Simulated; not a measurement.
## Molecular dynamics of GdCu (part 1 of 7)

The run: molecular dynamics of GdCu (disordered cell, 18 atoms in the cell). Method and program: DFT PBE, scalar-relativistic, plane waves, PAW, spin-polarised.

It belongs to a series of runs on one base structure; here: quench, thermostat set-point from 2760 to 300 K. Figures and captions count atoms from 1; the log counts them from 0 in places.

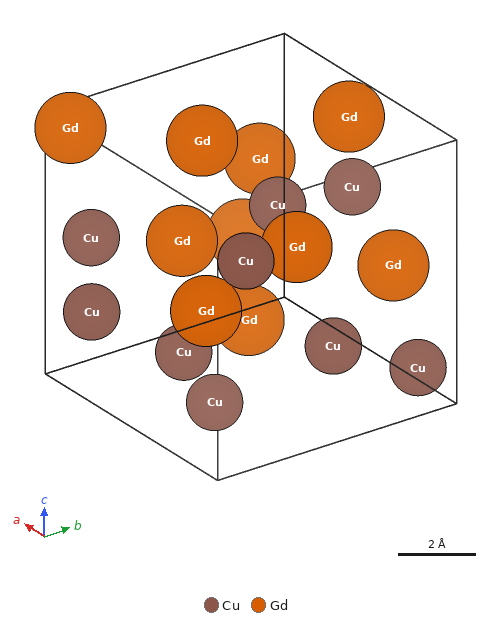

Fig. 1: The input geometry (spheres-only view of the cell of the calculation, seen at an oblique angle). An atom can appear more than once, as a periodic image.

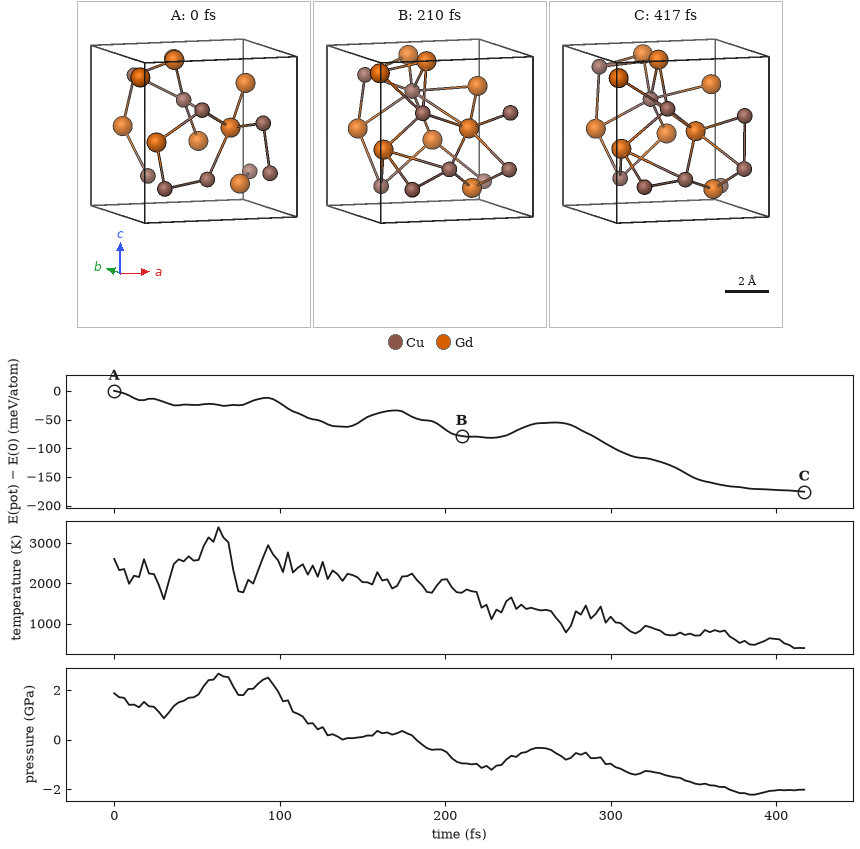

Fig. 2: Frames of the molecular dynamics (ball-and-stick, simulation cell, seen slightly off an axis) above the curves, on which the letters mark them. The trajectory kept here has 140 frames over 417 fs. The temperature starts at 2607 K, ranges from 387 to 3394 K and averages 984 K over the second half. The potential energy ends 175.9 meV/atom below its first value. With the common drift removed, the root-mean-square displacement is 0.56 Å, and Gd11 has moved furthest (0.90 Å).

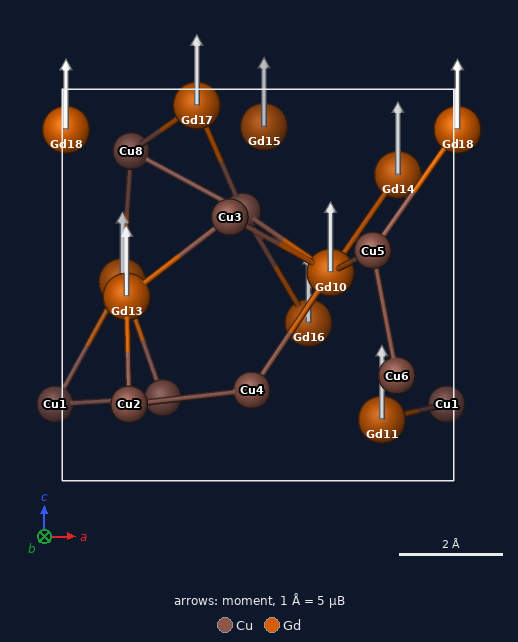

Fig. 3: Magnetic moments of the sites as white arrows (ball-and-stick view of the cell of the calculation, along the b axis; atoms are numbered from 1 in the order of the input); small moments hardly show. The run is collinear, so the axis drawn is arbitrary. Site moments: Gd11 (7.40 μB); Gd14 (7.26 μB); Gd13, Gd17 (7.07 μB); Gd10 (7.03 μB); Gd18 (7.02 μB); Gd12 (6.98 μB); Gd16 (6.93 μB), among others. They are counted near the atoms and needn't add up to the moment of the cell.

The input and output of the run follow.

### The input
```yaml
crystal:
  lattice:
    - [7.6608578341, 0.0, 0.0]
    - [0.0, 7.6608578341, 0.0]
    - [0.0, 0.0, 7.6608578341]
  atoms:
    - { symbol: Cu, position: [0.9819694414, 0.8256900978, 0.1949975511] }
    - { symbol: Cu, position: [0.1708489881, 0.1106636407, 0.1945827113] }
    - { symbol: Cu, position: [0.4279883563, 0.1461634211, 0.6727654865] }
    - { symbol: Cu, position: [0.4841751182, 0.2070042021, 0.2307025882] }
    - { symbol: Cu, position: [0.7934914093, 0.0431424914, 0.5876563403] }
    - { symbol: Cu, position: [0.8546825927, 0.0888681314, 0.2679792543] }
    - { symbol: Cu, position: [0.4609982917, 0.5833668502, 0.6877896825] }
    - { symbol: Cu, position: [0.1761904829, 0.6906679744, 0.8415232713] }
    - { symbol: Cu, position: [0.2571052956, 0.6694373931, 0.2112003679] }
    - { symbol: Gd, position: [0.6855025289, 0.3446176538, 0.5315738667], spin: 7.66 }
    - { symbol: Gd, position: [0.8166100658, 0.5402353043, 0.1556304718], spin: 7.66 }
    - { symbol: Gd, position: [0.1536273976, 0.8461067668, 0.5070848731], spin: 7.66 }
    - { symbol: Gd, position: [0.1644722209, 0.2483834439, 0.4698085017], spin: 7.66 }
    - { symbol: Gd, position: [0.8575727637, 0.5530711206, 0.7810395301], spin: 7.66 }
    - { symbol: Gd, position: [0.5156304002, 0.9206905449, 0.9035694224], spin: 7.66 }
    - { symbol: Gd, position: [0.6292073371, 0.7838678247, 0.4026738998], spin: 7.66 }
    - { symbol: Gd, position: [0.3437891944, 0.4233917062, 0.9580270035], spin: 7.66 }
    - { symbol: Gd, position: [0.0097122053, 0.1116788016, 0.8964248753], spin: 7.66 }
basis:
  ecutwfc: 420
kpoints:
  mp_grid: { grid: [1, 1, 1] }
hamiltonian:
  xc: pbe
scf:
  occupations: { method: gaussian, width: 0.1 }
  lower_state_search: "off"
  convergence: { dr2_threshold: 1.0e-06 }
output:
  forces: true
  stress: true
  eigenvalues: true
  populations: true
magnetization:
  spin_polarized: true
md:
  timestep: 3.0
  n_steps: 139
  ensemble: nvt_langevin
  friction: 0.04
  temperature: 2760
  initial_velocities: maxwell_boltzmann
  seed: 557896
  temperature_schedule: [{ n_steps: 139, end_temperature: 300 }]
```

Run as:
```bash
dft run input.yaml --threads 8 --pin off --max-ram 14336MiB --backend cpu --events-out ev --progress --plain --runs-dir out
```

### What the program printed
```
Warning: md: disabling space-group detection — thermal motion breaks the input geometry's symmetry, so no spatial operation reduces the k-mesh or symmetrises the density; time reversal is kept, so that k and −k are solved as one point where they differ and the mesh holds both, and exact exchange and, on two spinor components, a DFT+U term hold to it where the run has them: on two components no moment then forms, and a state that bears one, which a typed moment (crystal.atoms[].spin; refused beside efield: under a hybrid functional) reaches, can lie lower, under hf by electronvolts; crystal.symmetry.detect: false (a key that needs symmetry detection or time reversal refuses this as the deck is read) with time_reversal: false beside it drops time reversal too
Warning: scf.convergence.dr2_threshold = 1e-6 eV is looser than this run's default, which is 1e-7 eV or tighter. The error in the forces grows as the threshold's square root, so leave the key out unless less accurate forces are enough
Warning: output.stress: scf.convergence.dr2_threshold = 1e-6 eV is looser than the 1.8e-9 eV advised for a printed stress (1e-10 eV for each atom of the cell: 18). What an SCF threshold leaves in a stress goes as its square root, and in the free energy as the threshold itself, and one threshold admits the most on a small cell: of the crystals measured, under no hybrid functional and no lock of the moments, on runs that ended without the residual-converged pass, on stresses that held no estimate of that error, the worst erred by over 100 MPa in a component at 1e-7 eV an atom and by under 5 at 1e-10. Set scf.convergence.dr2_threshold to 1.8e-9 eV or tighter. The threshold is an SCF's pass mark: one that does not reach it within its budget of iterations ends unconverged, or closes short of it on a stop that the run arms, and scf.convergence.dr2_threshold's page says what that costs each kind of run
Gd: projections on atomic orbitals take those of the free atom [Kr 4d10] 4f7 5s2 5p6 5d1 6s2, of charge +0.00 (hamiltonian.pseudopotentials.projection_atoms); the dataset's partial waves leave at most 2.5e-4 of an orbital's norm unspanned inside its sphere
Engine: dft, aarch64-unknown-linux-gnu
Pseudopotentials: kind: paw
Pseudopotential: Cu, paw, valence charge 19, recommended cutoff 420 eV (normal), Cu.paw
Pseudopotential: Gd, paw, valence charge 18, recommended cutoff 420 eV (normal), Gd.paw
Functional definition: PBE
  parameter kappa = 0.804
  parameter beta = 0.06672455060314922
  exchange = pbe_x(kappa = kappa, mu = beta*pi^2/3)
  correlation = pbe_c(beta = beta)
Crystal: 18 atoms, lattice volume = 449.606 Å³
Basis set: ecut = 420 eV, 8733 PW (Γ), exchange–correlation on 108×108×108 points (8 copies of the dense FFT grid, shifted against one another)
Bands: 242, of which v1, the nominal top of the filled ones, is band 167 counted from 1 (166 counted from 0)
Symmetry: 1 space group operations
k-points: 1
Non-local potential: Cu, projectors of the file, l = 0: 3, l = 1: 2, l = 2: 3, l = 3: 1
Non-local potential: Gd, projectors of the file, l = 0: 3, l = 1: 2, l = 2: 2, l = 3: 3
PAW form: soft (Blöchl's): semilocal exchange-correlation on the pseudo side does not see the compensation charge
PAW one-centre angular grid: Cu, 590 points (default); XC on 64 Gauss nodes
PAW one-centre angular grid: Gd, 590 points (default); XC on 64 Gauss nodes
Initial density: superposition of atomic densities (chi_scale 0.1, normalization cell)
Starting moments: Σ|m| = 68.94 μB on 9 of 18 sites
Initial wavefunctions: pseudopotential atomic-orbital guess
Functional: x = pbe(κ = 0.804, μ = 0.2195149727645171), c = pbe(β = 0.06672455060314922)
```

Cost: the PBE dynamics run behind this (18 atoms in its input) took 14 min on 8 threads of Arm Neoverse V1, with a peak memory of 1 GiB. The host was shared, and the program was a development build.
